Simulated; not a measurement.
Single-point calculation of Mg₆₄O₆₄ (part 2 of 2)

The same run, continued: Mg₆₄O₆₄ (P1, 128 atoms in the cell); DFT, PBE, PAW, plane waves; cutoff 420 eV, 1×1×1 k-mesh, Fermi–Dirac smearing of 0.01 eV. The structure was built on a prototype by a generator.

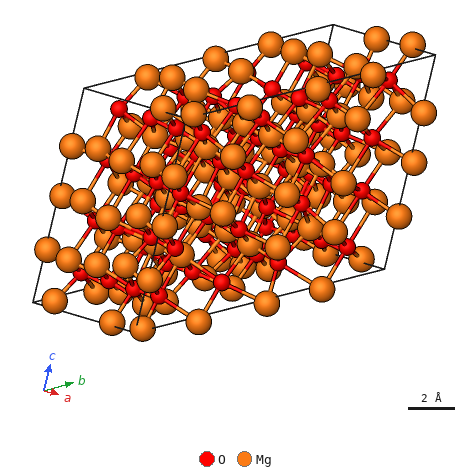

Fig. 1: The structure as given in the input (ball-and-stick view of the reduced cell, seen slightly off an axis).

## Output, continued
```
--- Forces (eV/Å), atoms counted from 1 ---
  atom   1  O      0.13109430    -3.40716503     1.48838379
  atom   2  O      2.68699847    -1.93557012    -0.80558012
  atom   3  O     -0.71115195     4.54560478     0.16804944
  atom   4  O     -5.21665713     0.48171030     0.55135042
  atom   5  O     -5.93639855    -2.45390082     2.86255854
  atom   6  O     -1.60495009    -0.38396781    -2.04656833
  atom   7  O      0.12124019     9.28633941    -3.96074848
  atom   8  O      0.60039316     1.83648318    -5.08742494
  atom   9  O      0.14222102     0.83824364    -1.61373940
  atom  10  O     -1.47228090     3.02636312     0.43857818
  atom  11  O      0.94511101     0.51014990     4.41080417
  atom  12  O      0.59222209     3.51972994     0.65338675
  atom  13  O     -3.72451556    -3.55462023     1.65226233
  atom  14  O      0.13889759    -4.21623308     0.58392823
  atom  15  O     -0.29973503     1.47574837     0.61665188
  atom  16  O      2.60933873    -0.57931376     2.21545168
  atom  17  O     -8.65490841    -0.30924695    -0.05175856
  atom  18  O      3.61828055     0.44654301     7.18578938
  atom  19  O     -1.26426450     0.53180676    -0.63746818
  atom  20  O     -0.51625906    -1.23801114     0.83018612
  atom  21  O     -0.77033692    -2.51573639    -1.12125833
  atom  22  O     -3.24991963     1.21496359     3.86357645
  atom  23  O      1.13702787    -0.11902250    -1.68163952
  atom  24  O     -0.90847946     1.10038440     2.09371451
  atom  25  O      0.28840884    -1.78398656     3.24031958
  atom  26  O      1.92107217     2.81726177    -1.70786036
  atom  27  O      0.77475278    -3.35404835    -3.29630090
  atom  28  O      3.11979349    -3.94620994     2.45373412
  atom  29  O      0.06320005     2.57377880    -1.55693103
  atom  30  O     -0.38001757    -0.49164379     1.41981244
  atom  31  O      0.45508208    -7.03199582     1.15024164
  atom  32  O      3.62845048    -0.44238294    -4.96542920
  atom  33  O      1.20870736     3.69907776     1.56877142
  atom  34  O      0.00809431     2.60538862    -4.34303799
  atom  35  O     -0.53554549     5.28793818    -0.54122930
  atom  36  O      0.22391829    -1.79423223     0.18063325
  atom  37  O      0.52585991     1.86923452     9.58210643
  atom  38  O      0.00063233    -2.01835553    -1.91515071
  atom  39  O     -0.37263183    -4.64683450     7.40192772
  atom  40  O     -0.72654304     0.50957401    -1.34522614
  atom  41  O     -0.23286357     2.66020186    -0.10334439
  atom  42  O     -0.06209914     6.84844981    -0.29192558
  atom  43  O     -2.08948670    -0.54469776     1.25227016
  atom  44  O      0.17353091    -2.30166044    -2.65953534
  atom  45  O      4.14532072     4.61415487     2.91314351
  atom  46  O      1.47091299     2.27834180    -2.20888159
  atom  47  O     -0.93239945    -2.43121682    -1.26931377
  atom  48  O      0.05252038    -1.88928836     2.60367729
  atom  49  O     -0.04937186    -3.02794589     0.17497195
  atom  50  O     -2.03742341    -0.19271832     2.49363448
  atom  51  O      7.33716922    -3.45272668    -2.48854253
  atom  52  O      0.12429771    -0.44987889     0.21491809
  atom  53  O      0.37139012     0.50301401     2.74593626
  atom  54  O     -1.19171187    -0.70149177    -7.04338541
  atom  55  O      1.76123526    -1.30642378    -1.88595599
  atom  56  O     -1.84129216    -1.13839171     1.70272504
  atom  57  O     -3.92929388    -1.53870544     2.07309353
  atom  58  O      1.11414190     1.30446744     1.20450738
  atom  59  O      3.19143139    -0.33272066     0.22638797
  atom  60  O     -0.02920088     0.57252771    -3.64915614
  atom  61  O      2.84432986     5.33538647    -3.28024068
  atom  62  O     -0.12620490     2.51208393     1.11043194
  atom  63  O     -3.41958619    -1.54829810     2.55118587
  atom  64  O     11.48770870    -0.82833446    -1.40364991
  atom  65  Mg    -1.89581792    -1.25165539   -10.02681266
  atom  66  Mg     0.60651866     4.76953764    -3.16436762
  atom  67  Mg    -4.05119382    -4.00807207    -1.80656295
  atom  68  Mg    -0.80720050    -4.16614485    -1.32309506
  atom  69  Mg    -2.03636423     0.33857859    -1.25096127
  atom  70  Mg     6.33652404     2.19092122     3.83636712
  atom  71  Mg    -4.34983686     1.69410455     5.17934782
  atom  72  Mg     1.31293436    -1.42926300     2.98831963
  atom  73  Mg    -1.36481654     0.52408041    -8.14552007
  atom  74  Mg     7.31809135    -0.43796951     1.68321501
  atom  75  Mg     7.44910769    -1.22641262     0.97138315
  atom  76  Mg     2.49388136    -1.75799551     0.59491630
  atom  77  Mg     1.13352903    -0.53701779    -0.06029535
  atom  78  Mg    -2.52632402    -1.91454844    -2.39053895
  atom  79  Mg    -1.53918417    -0.83528934     0.16744028
  atom  80  Mg    -1.52241489     8.29686025     0.49654825
  atom  81  Mg    -0.36318241     5.73729296     5.09428915
  atom  82  Mg     1.56179635     0.71805710    -3.75687099
  atom  83  Mg    -2.36555278    -0.04114617     0.54224761
  atom  84  Mg     0.91440865     7.28766116    -5.90497214
  atom  85  Mg    11.14479379     0.08657503    -2.05239498
  atom  86  Mg     0.11955210     0.84536064    -1.82111522
  atom  87  Mg     0.35433288     0.16276020     1.58674967
  atom  88  Mg     1.10448387    -2.98037525    -5.08462658
  atom  89  Mg    -1.98014216     1.95120382    -1.28862785
  atom  90  Mg    -1.34309830    -9.25386450     3.74025671
  atom  91  Mg     0.77414662     5.17770328    -0.02480100
  atom  92  Mg     0.94479821     0.36640819     2.13536054
  atom  93  Mg     0.66240811     2.27993058     1.91667987
  atom  94  Mg    -0.50385706     1.24447289    -0.94009465
  atom  95  Mg    -3.28235238    -3.64673818    -1.07864204
  atom  96  Mg     2.16349573    -0.59842703     0.21816027
  atom  97  Mg    -0.20270306     0.43428849     3.06840411
  atom  98  Mg    -1.12709955    -2.10463430     1.19889800
  atom  99  Mg     1.10970914     3.95438730    -2.82163973
  atom 100  Mg     0.07868831   -10.44352917    -2.74720609
  atom 101  Mg     0.18467571    -0.74425175     7.09953015
  atom 102  Mg    -0.29580933    -0.91200518     6.87711699
  atom 103  Mg    -1.39963537     0.13346364    -1.49002245
  atom 104  Mg     1.21422108    -1.98721391     2.10325317
  atom 105  Mg     0.21733596    -0.47758551    -8.55537450
  atom 106  Mg     2.45986502     0.00054208     3.62684414
  atom 107  Mg     0.03765040     0.65956746     0.01673013
  atom 108  Mg    -1.91856334     0.64612402    -0.26387669
  atom 109  Mg     1.34768507     0.18369604     1.49450262
  atom 110  Mg    -2.65876442    -1.79756021    -1.37569577
  atom 111  Mg    -1.55048394    -2.55119316    -0.48528608
  atom 112  Mg     0.46501924    -0.87618852     4.61005946
  atom 113  Mg     4.09673011     7.05321942    -0.69604540
  atom 114  Mg     1.62409103    -3.48154952     1.59767219
  atom 115  Mg    -0.12064094     0.86518787     0.46813206
  atom 116  Mg    -6.75881364    -3.15525967    -0.94333847
  atom 117  Mg     0.16458900    -1.24713693    -8.90063115
  atom 118  Mg    -0.97817292    -5.57070027     1.18304868
  atom 119  Mg     0.14084296     2.23343632     1.40796060
  atom 120  Mg    -0.95738755     1.95600373    -4.12075825
  atom 121  Mg    -3.96754676     0.32466089     3.83973282
  atom 122  Mg    -1.58543331     1.78471868    -0.84558410
  atom 123  Mg     0.06322127     1.76049602     1.30917489
  atom 124  Mg     2.23566569    -0.76266939     0.16696083
  atom 125  Mg    -4.34235328    -0.61870209     0.81478545
  atom 126  Mg    -1.58806408     0.22309705    -1.38532049
  atom 127  Mg    -9.88532026    -2.09105269    -2.18263493
  atom 128  Mg     0.70408432     0.12378627    -0.01819927
  max |Σ_I F_I| component: 7.32e-6 eV/Å
--- Band table (eV) ---
  k-point 0: bands = ["-65.0632", "-64.8478", "-64.7336", "-64.6317", "-64.5856", "-64.3530", "-64.3213", "-64.2799", "-64.1734", "-64.0717", ... 430 levels left out ..., "7.6601", "7.6832", "7.6907", "7.7146", "7.7401", "7.7611", "7.7702", "7.8003", "7.8522", "7.8904", "7.9015", "7.9288", "7.9670", "7.9858", "8.0123", "8.0574", "8.1315", "8.1436", "8.1806", "8.2046", "8.2221", "8.2607", "8.2747", "8.2931", "8.3427", "8.3551", "8.3625", "8.3761", "8.4047",
      "8.4068", "8.4377", "8.4797", "8.5081", "8.5267", "8.5597", "8.5734", "8.6087", "8.6327", "8.6519", "8.6972", "8.7378", "8.7528", "8.7972", "8.8419", "8.8647", "8.8984", "8.9337", "8.9589", "9.0273", "9.0369", "9.0884", "9.1166", "9.1393", "9.1676", "9.1720", "9.2116", "9.2630", "9.2847", "9.3513", "9.3834", "9.4132", "9.5928", "9.6363", "9.6546", "9.7087", "9.7639", "10.0090", "10.1952", "10.4094",
      "10.4837", "10.9983", "11.2653", "13.4694", "14.6334", "15.0191", "15.2231", "15.3642", "15.4688", "15.5223", "15.7318", "15.9234", "16.0290", "16.1620", "16.2410", "16.2912", "16.3943", "16.4954", "16.6254", "16.7219", "16.7929", "16.8140", "16.9114", "16.9975", "17.1526", "17.2623", "17.2740", "17.3700", "17.5033", "17.5194", "17.6491", "17.7092", "17.7710", "17.8423", "17.9063", "17.9526", "17.9932", "18.0681", "18.1290", "18.2078",
      "18.2783", "18.3186", "18.4036", "18.4273", "18.4861", "18.5276", "18.5719", "18.6256", "18.6639", "18.6780", "18.7357", "18.7835", "18.8205", "18.8898", "18.9071", "18.9865", "19.0273", "19.0745", "19.0936", "19.1669", "19.2413", "19.2878", "19.3030", "19.3708", "19.4344", "19.4929", "19.5459", "19.5725", "19.5921", "19.6784", "19.7261", "19.7414", "19.8217", "19.8874", "19.9350", "19.9604", "20.0911", "20.1008", "20.1611", "20.2014",
      "20.2486", "20.3001", "20.4048", "20.4260", "20.4482", "20.5105", "20.5410", "20.5769", "20.6275", "20.6460", "20.6868", "20.7170", "20.7849", "20.8135", "20.8870", "20.9334", "20.9501", "20.9616", "21.0474", "21.0664", "21.1262", "21.1777", "21.2185", "21.2962", "21.3062", "21.3471", "21.3920", "21.4400", "21.4714", "21.5611", "21.5927", "21.6175", "21.6942", "21.7119", "21.7335", "21.7895", "21.8097", "21.8590", "21.8865", "21.9425",
      "21.9770", "22.0555", "22.0830", "22.1116", "22.1256", "22.1472", "22.1938", "22.2486", "22.3475", "22.3563", "22.3952"]
--- Löwdin populations: 128 sites ---
  site symbol       q [e]
     0      O      7.3699
     1      O      7.4183
     2      O      7.3787
     3      O      7.4328
     4      O      7.4537
     5      O      7.4082
     6      O      7.4398
     7      O      7.4095
     8      O      7.3776
     9      O      7.3545
    10      O      7.3644
    11      O      7.3747
    12      O      7.4432
    13      O      7.4052
    14      O      7.3857
    15      O      7.3805
    16      O      7.4357
    17      O      7.4187
    18      O      7.3788
    19      O      7.4078
    20      O      7.3773
    21      O      7.4001
    22      O      7.3941
    23      O      7.3923
    24      O      7.4228
    25      O      7.3733
    26      O      7.3876
    27      O      7.3218
    28      O      7.4070
    29      O      7.4069
    30      O      7.4011
    31      O      7.3587
    32      O      7.3955
    33      O      7.4272
    34      O      7.4085
    35      O      7.3961
    36      O      7.4173
    37      O      7.3840
    38      O      7.4501
    39      O      7.3817
    40      O      7.3917
    41      O      7.3808
    42      O      7.3846
    43      O      7.3821
    44      O      7.3701
    45      O      7.3991
    46      O      7.3989
    47      O      7.3737
    48      O      7.3602
    49      O      7.3750
    50      O      7.4054
    51      O      7.3785
    52      O      7.4042
    53      O      7.4244
    54      O      7.4019
    55      O      7.3761
    56      O      7.3482
    57      O      7.4089
    58      O      7.4308
    59      O      7.3926
    60      O      7.4439
    61      O      7.4277
    62      O      7.4015
    63      O      7.4072
    64     Mg      8.4340
    65     Mg      8.4558
    66     Mg      8.4518
    67     Mg      8.4588
    68     Mg      8.4634
    69     Mg      8.4391
    70     Mg      8.4741
    71     Mg      8.4726
    72     Mg      8.4313
    73     Mg      8.4533
    74     Mg      8.4546
    75     Mg      8.4433
    76     Mg      8.4828
    77     Mg      8.5009
    78     Mg      8.4774
    79     Mg      8.4382
    80     Mg      8.4442
    81     Mg      8.4812
    82     Mg      8.4291
    83     Mg      8.4688
    84     Mg      8.4554
    85     Mg      8.4401
    86     Mg      8.4567
    87     Mg      8.4800
    88     Mg      8.4553
    89     Mg      8.4347
    90     Mg      8.4688
    91     Mg      8.4429
    92     Mg      8.4299
    93     Mg      8.4706
    94     Mg      8.4826
    95     Mg      8.4682
    96     Mg      8.4647
    97     Mg      8.4438
    98     Mg      8.4532
    99     Mg      8.4533
   100     Mg      8.4738
   101     Mg      8.4522
   102     Mg      8.4468
   103     Mg      8.4479
   104     Mg      8.4668
   105     Mg      8.4635
   106     Mg      8.4606
   107     Mg      8.4807
   108     Mg      8.4762
   109     Mg      8.4444
   110     Mg      8.4642
   111     Mg      8.4626
   112     Mg      8.4331
   113     Mg      8.4599
   114     Mg      8.4478
   115     Mg      8.4490
   116     Mg      8.4429
   117     Mg      8.4442
   118     Mg      8.4671
   119     Mg      8.4625
   120     Mg      8.4620
   121     Mg      8.4632
   122     Mg      8.4914
   123     Mg      8.4398
   124     Mg      8.4722
   125     Mg      8.4598
   126     Mg      8.4266
   127     Mg      8.4669
  spilling = 0.009090 (of n_electrons = 1024.000000)
```

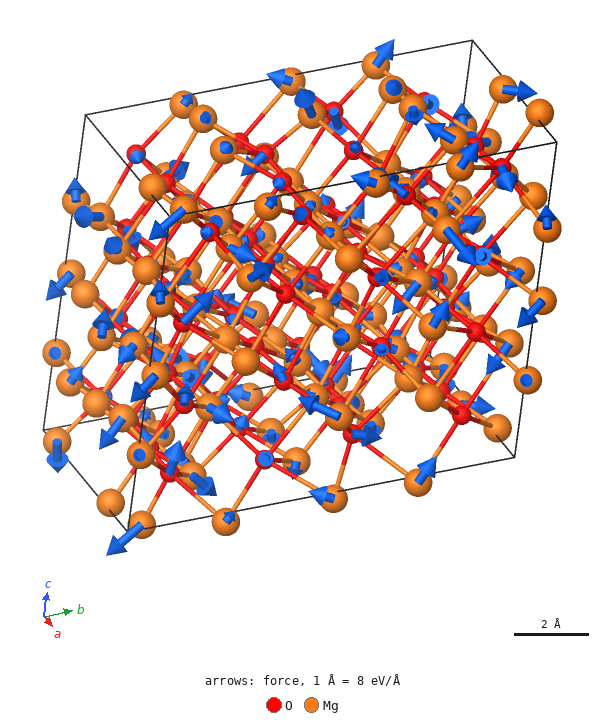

Fig. 2: Forces on the atoms as blue arrows (ball-and-stick view of the reduced cell, seen slightly off an axis); the smallest are left out. The largest act on O64 (11.60 eV/Å); Mg85 (11.33 eV/Å); Mg100 (10.80 eV/Å); Mg127 (10.34 eV/Å), among others. Atoms are counted from 1 in the order of the input and aren't labelled in the picture. 

## Results in brief

| quantity | value |
| --- | --- |
| outcome | converged |
| space group (tolerance 0.01 Å) | P1 (1) |
| electrons treated | 1024 |
| free energy | −159553.8402 eV |
| Fermi energy | 12.367 eV |
| largest force (length of the vector) | 11.603 eV/Å |
| hardware | 7 threads of Arm Neoverse-V2, shared host |
| wall time | 36 s (CPU time 3.8 min) |
| peak memory | 3.9 GiB |

## Notes

The k-point mesh may be coarse for a cell of this size, so the results may not be converged.
